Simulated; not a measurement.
# Geometry relaxation, with input and output: Hf

Hf (1 atom in the cell), computed with DFT PBE, scalar-relativistic, plane waves, PAW, no spin polarisation.

The structure was made by a generator, so it may or may not be a known phase. Figures and captions count atoms from 1; the log counts them from 0 in places.

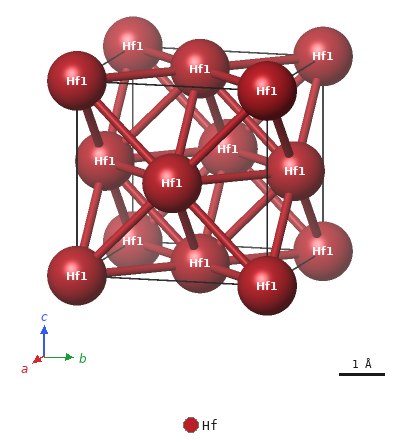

The input geometry (ball-and-stick view of the cell 4 times as large as that of the calculation, set on its symmetry axes, seen slightly off an axis; atoms are numbered from 1 in the order of the input). An atom can appear more than once, as a periodic image. Near neighbours in the periodic cell (some may lie outside the picture): Hf has 12 Hf at 3.17 Å.

## Input file
```yaml
crystal:
  lattice:
    - [0.0, 2.2426409392, 2.2426409392]
    - [2.2426409392, 0.0, 2.2426409392]
    - [2.2426409392, 2.2426409392, 0.0]
  atoms:
    - { symbol: Hf, position: [0.0, 0.0, 0.0] }
basis:
  ecutwfc: 420
kpoints:
  mp_grid: { grid: [22, 22, 22] }
hamiltonian:
  xc: pbe
scf:
  occupations: { method: gaussian, width: 0.1 }
output:
  forces: true
  stress: true
  eigenvalues: true
  write_density: true
  write_potential: true
  elf: true
  volumetric_format: npy
relax:
  adjacent_minimum: "off"
  f_tol: 0.01
  max_steps: 80
  cell: { stress_tol: 0.05 }
```

Launch command:
```bash
dft run input.yaml --threads 1 --pin off --max-ram 2560MiB --backend cpu --events-out ev --progress --plain --runs-dir out
```

## Output
```
Engine: dft, x86_64-unknown-linux-gnu
Pseudopotentials: kind: paw
Pseudopotential: Hf, paw, valence charge 26, recommended cutoff 420 eV (normal), Hf.paw
Functional definition: PBE
  parameter kappa = 0.804
  parameter beta = 0.06672455060314922
  exchange = pbe_x(kappa = kappa, mu = beta*pi^2/3)
  correlation = pbe_c(beta = beta)
Crystal: 1 atoms, lattice volume = 22.558 Å³
Basis set: ecut = 420 eV, 459 PW (Γ), exchange–correlation on 48×48×48 points (8 copies of the dense FFT grid, shifted against one another)
Bands: 17, of which v1, the nominal top of the filled ones, is band 13 counted from 1 (12 counted from 0)
Symmetry: 48 space group operations
Space group: Fm-3m (ITA 225), of the structure as read, at distance tolerance 2.8e-5 Å
k-points: 328 of 10648
Non-local potential: Hf, projectors of the file, l = 0: 3, l = 1: 2, l = 2: 2, l = 3: 3
PAW form: soft (Blöchl's): semilocal exchange-correlation on the pseudo side does not see the compensation charge
PAW one-centre angular grid: Hf, 590 points (default); XC on 64 Gauss nodes
Initial density: superposition of atomic densities (neutral atoms: chi_scale 0, normalization atom), corrected by the library's trained network
Initial wavefunctions: pseudopotential atomic-orbital guess
Functional: x = pbe(κ = 0.804, μ = 0.2195149727645171), c = pbe(β = 0.06672455060314922)
SCF iter   1: F=—  HF=-15721.294225 eV  |F-HF|=—  |Δ(HF+E_count)|=         —  Δρ=2.10e-3  dr2=5.20e-4  ethr=1.77e-3  ⟨swp⟩=4.8  Hψ=23544  notcnv=0
preconditioner: auto → none  [metal: Δε(μ)=0.006 eV  Ē_g=18.501 eV  σ=0.100 eV  W_gap=0.04  n_scr=8 (ndim 8)  ℏωp=38.3 eV  f_vac=0.000  D(μ)=1.56/eV (n_scr^D=14)  sad-step TF]
SCF iter   2: F=—  HF=-15721.294212 eV  |F-HF|=—  |Δ(HF+E_count)|=   1.35e-5  Δρ=1.33e-3  dr2=2.33e-4  ethr=2.00e-6  ⟨swp⟩=2.5  Hψ=11539  notcnv=0
SCF iter   3: F=—  HF=-15721.294294 eV  |F-HF|=—  |Δ(HF+E_count)|=   8.22e-5  Δρ=1.32e-4  dr2=1.96e-6  ethr=8.96e-7  ⟨swp⟩=2.0  Hψ=9435  notcnv=0  defer=5
SCF iter   4: F=—  HF=-15721.294280 eV  |F-HF|=—  |Δ(HF+E_count)|=   1.46e-5  Δρ=1.04e-4  dr2=1.25e-6  ethr=7.53e-9  ⟨swp⟩=3.1  Hψ=11285  notcnv=0
SCF iter   5: F=—  HF=-15721.294279 eV  |F-HF|=—  |Δ(HF+E_count)|=   2.38e-7  Δρ=2.94e-5  dr2=5.51e-8  ethr=4.82e-9  ⟨swp⟩=2.0  Hψ=9821  notcnv=0
SCF iter   6: F=—  HF=-15721.294279 eV  |F-HF|=—  |Δ(HF+E_count)|=   1.24e-7  Δρ=6.35e-6  dr2=5.03e-9  ethr=2.12e-10  ⟨swp⟩=8.9  Hψ=38424  notcnv=0
SCF iter   7: F=-15721.294279 eV  HF=-15721.294279 eV  |F-HF|=3.64e-10  |Δ(HF+E_count)|=   2.51e-8  Δρ=3.43e-7  dr2=4.70e-12  ethr=1.94e-11  ⟨swp⟩=8.5  Hψ=35106  notcnv=0
SCF 1 converged in 7 iterations: F = -15721.294279 eV  dr2 = 4.70e-12
  greatest PAW one-centre occupation: 0.998 electrons in one spin orbital (limit 2), on the Hf atom at site 0 (counted from 0), in its partial waves of l = 0
relax step   1: F+E_penalty+E_count = -15721.29427942 eV  Δ(F+E_penalty+E_count) = +0.000e0 eV  max|allowed force component| = 0.000e0 eV/Å  Δτ_max = 0.0000 Å  P = -0.023 GPa  Ω = 22.558 Å³  (7 SCF iters, dr2 threshold 1.00e-7 eV, accepted)
Initial density: handed on by an earlier stage of this run
Initial wavefunctions: pseudopotential atomic-orbital guess (no wavefunctions were taken with the density)
iter 1 solved again at ethr=2.17e-9 eV; its pass at ethr=3.10e-3 eV (dr2=5.65e-7 eV) is discarded
SCF iter   1: F=—  HF=-15721.294281 eV  |F-HF|=—  |Δ(HF+E_count)|=         —  Δρ=3.78e-7  dr2=9.97e-12  ethr=2.17e-9  ⟨swp⟩=3.9  Hψ=42603  notcnv=0
preconditioner: auto → none  [metal: Δε(μ)=0.001 eV  Ē_g=18.507 eV  σ=0.100 eV  W_gap=0.00  n_scr=8 (ndim 8)  ℏωp=38.3 eV  f_vac=0.000  D(μ)=1.56/eV (n_scr^D=14)]
SCF iter   2: F=—  HF=-15721.294279 eV  |F-HF|=—  |Δ(HF+E_count)|=   1.24e-6  Δρ=8.63e-7  dr2=1.15e-10  ethr=1.00e-12  ⟨swp⟩=3.1  Hψ=12348  notcnv=0
SCF iter   3: F=-15721.294279 eV  HF=-15721.294279 eV  |F-HF|=3.64e-12  |Δ(HF+E_count)|=  1.02e-10  Δρ=2.79e-7  dr2=8.56e-12  ethr=1.00e-12  ⟨swp⟩=5.3  Hψ=31708  notcnv=0
SCF 2 converged in 3 iterations: F = -15721.294279 eV  dr2 = 8.56e-12
relax step   2: F+E_penalty+E_count = -15721.29427942 eV  Δ(F+E_penalty+E_count) = -2.110e-10 eV  max|allowed force component| = 0.000e0 eV/Å  Δτ_max = 0.0000 Å  P = -0.023 GPa  Ω = 22.558 Å³  stress off target by 2.34e-2 GPa  SCF on the basis re-selected at this cell (its energy is not comparable with the rows above)  (3 SCF iters)
```

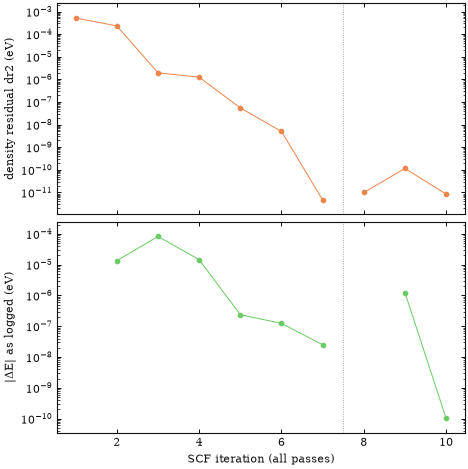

Convergence of the self-consistent field: density residual dr2 and size of the energy change against the SCF iteration. The dotted lines part the SCF passes of the relaxation: geometry steps, rejected trials and re-solves on a re-selected basis. The passes take 7 and 3 iterations.

```
basis re-selected at this cell: Δ(F+E_penalty+E_count) = -2.110e-10 eV, ΔP = -0.000 GPa vs the last step (what re-selecting the basis moved, of the pressure what is left beyond the Pulay correction that the steps carried, after the strain that the cell walked since its last selection, with what the two solves' SCF thresholds leave and, on support functions, any second-order correction that the steps lacked; it is no measure of the basis error at this ecutwfc). This SCF's stress stands 2.34e-2 GPa from its target on what of the cell is left free (relax.cell.stress_tol is 5.00e-2 GPa) and its largest allowed force component is 0.00e0 eV/Å (relax.f_tol is 1.00e-2 eV/Å): within both
SCF converged after 3 iterations
Free energy (F): -15721.294279 eV
Harris-Foulkes:  -15721.294279 eV  (|F-HF|=3.64e-12)
Internal energy: -15721.286461 eV  (E = F + TS)
E sigma→0 (E₀):  -15721.290370 eV
Entropy (-TS):   -0.007818 eV (-7.818 meV/atom)
Fermi energy:    19.543986 eV
--- Per-component energies (eV) ---
  E_band       = 31.409869
  E_kinetic    = 424.029763
  E_local      = -5091.817639  (includes V_loc(G=0)·N_el)
  E_nonlocal   = -1244.405976
  E_hartree    = 2393.756704
  E_xc         = -300.005126
  E_vxc        = -266.058733  (∫ρ·V_xc dr)
  E_paw        = -6927.707305  (= ΣΔE_a)
  E_vpaw       = 1422.148801  (= ΣTr[D̂ρ^β])
  E_aug_tail   = -0.000001  (compensation charges beyond the density's cutoff)
  E_ewald      = -4975.136880
  E_smearing   = -0.007818  (= −TS)
  E_closure    = -0.000000  (closes the sum)
  Σ components = -15721.294279   (vs F -15721.294279, Δ=0.00e0)
--- Forces (eV/Å), atoms counted from 1 ---
  atom   1  Hf     0.00000000    -0.00000000    -0.00000000
  max |Σ_I F_I| component: 3.58e-29 eV/Å
--- Stress (GPa, compression-positive) ---
       -0.023384      -0.000000       0.000000
        0.000000      -0.023384       0.000000
       -0.000000       0.000000      -0.023384
  P = ⅓ Tr σ = -0.0234 GPa (-0.234 kbar)
--- Band table (eV; the first three rows and the last of 328) ---
  k-point 0: bands = ["-42.1959", "-10.4786", "-10.4786", "-10.4786", "7.8385", "7.8586", "7.8586", "7.8586", "7.9300", "7.9300", "7.9300", "12.3687", "20.9353", "20.9353", "20.9353", "23.6982", "23.6982"]
  k-point 1: bands = ["-42.1947", "-10.4957", "-10.4808", "-10.4808", "7.8395", "7.8583", "7.8594", "7.8594", "7.9286", "7.9286", "7.9301", "12.4406", "20.8611", "20.9710", "20.9710", "23.6592", "23.6592"]
  k-point 2: bands = ["-42.1912", "-10.5452", "-10.4871", "-10.4871", "7.8424", "7.8577", "7.8617", "7.8617", "7.9245", "7.9245", "7.9303", "12.6523", "20.6581", "21.0691", "21.0691", "23.5605", "23.5605"]
  k-point 327: bands = ["-42.1161", "-11.0287", "-10.9638", "-10.7742", "7.8676", "7.8702", "7.8732", "7.8887", "7.8903", "7.8922", "7.9166", "17.7328", "18.8721", "19.4464", "22.1000", "26.4138", "28.4713"]
--- Relaxed structure (1 steps of the walk, 1 accepted, 1 SCFs on fresh bases) ---
  F+E_penalty+E_count = -15721.29427942 eV   max|allowed force component| = 0.000e0 eV/Å   (the final SCF, on the basis selected at the relaxed cell)
  cell:  # Å, volume = 22.5584 Å³
    - [0.0, 2.2426409392, 2.2426409392]
    - [2.2426409392, 0.0, 2.2426409392]
    - [2.2426409392, 2.2426409392, 0.0]
  atoms:
    - { symbol: Hf, position: [0.0, 0.0, 0.0] }
```

## Trajectory as extended XYZ (Å, eV, eV/Å), 2 frames, from step=1 to step=2
```
1
Lattice="0.0000 2.2426 2.2426 2.2426 0.0000 2.2426 2.2426 2.2426 0.0000" Properties=species:S:1:pos:R:3:forces:R:3 step=1 energy=-15721.29428 pressure_GPa=-0.02
Hf    0.0000    0.0000    0.0000    0.0000   0.0000   0.0000
1
Lattice="0.0000 2.2426 2.2426 2.2426 0.0000 2.2426 2.2426 2.2426 0.0000" Properties=species:S:1:pos:R:3:forces:R:3 step=2 energy=-15721.29428 pressure_GPa=-0.02
Hf    0.0000    0.0000    0.0000    0.0000   0.0000   0.0000
```

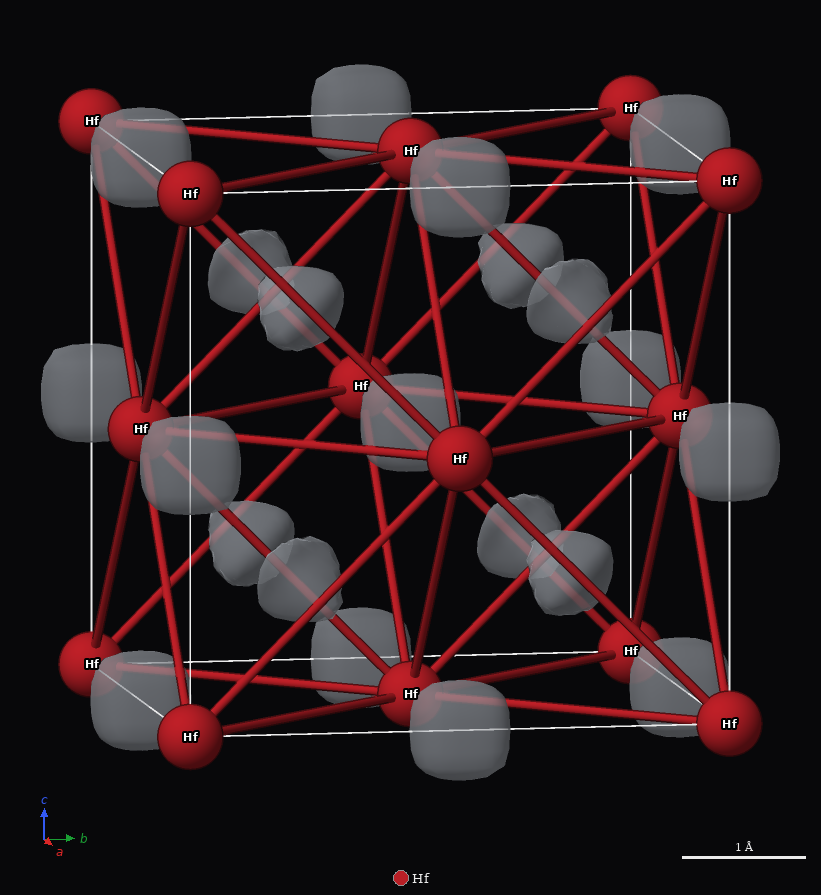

Isosurface of the ELF at 0.6 (grey), seen slightly off an axis. Core shells and regions of very low density are left out. Sticks mark near contacts. The outline is the cell set on symmetry axes. Profiles from the grid: Hf–Hf (3.17 Å): the ELF is about 0.25 at the midpoint (no shared electron pair). The plotted fields are those of the smooth pseudo-waves, so they aren't physical inside the PAW spheres.

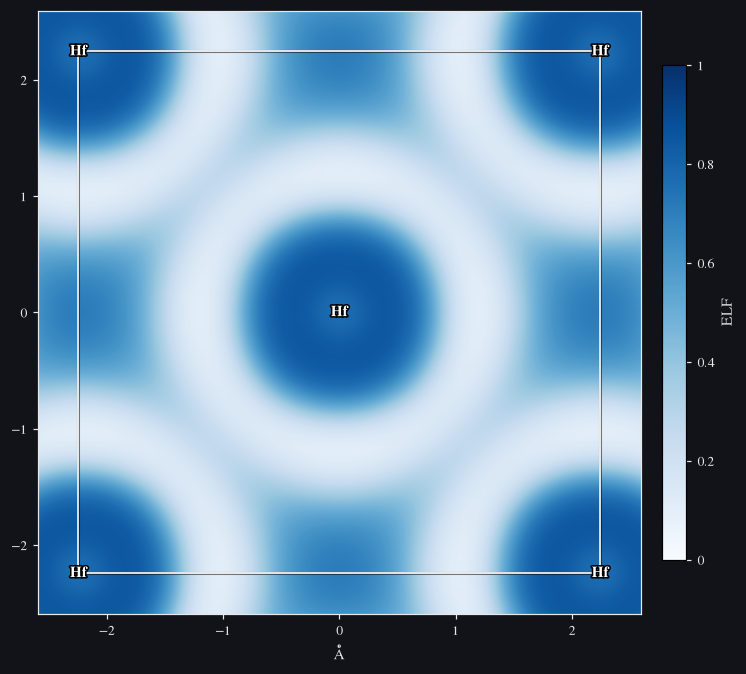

Electron localisation function on the (010) plane of the conventional cell. Hf–Hf (3.17 Å): the ELF is about 0.25 at the midpoint (no localised pair between them).The strong features right at Hf lie inside the PAW spheres (semicore, d or f shells) and say nothing about bonding.

## Summary

```tsv
quantity	value
outcome	converged
space group (tolerance 0.01 Å)	Fm-3m (225)
electrons treated	26
free energy	−15721.2943 eV
Fermi energy	19.544 eV
gap on the k-point mesh	none (metallic)
pressure	−0.02 GPa
final volume	22.56 Å³
largest force (length of the vector) at the end	under 0.001 eV/Å
final cell	a = 3.172 Å, b = 3.172 Å, c = 3.172 Å, α = 60.00°, β = 60.00°, γ = 60.00°
hardware	1 thread of Intel Xeon @ 2.50GHz (Skylake/Cascade Lake), 189 GiB of memory available, shared host
wall time	35 s
peak memory	0.44 GiB
```

## Notes

Spin–orbit coupling is left out, which matters for Hf.
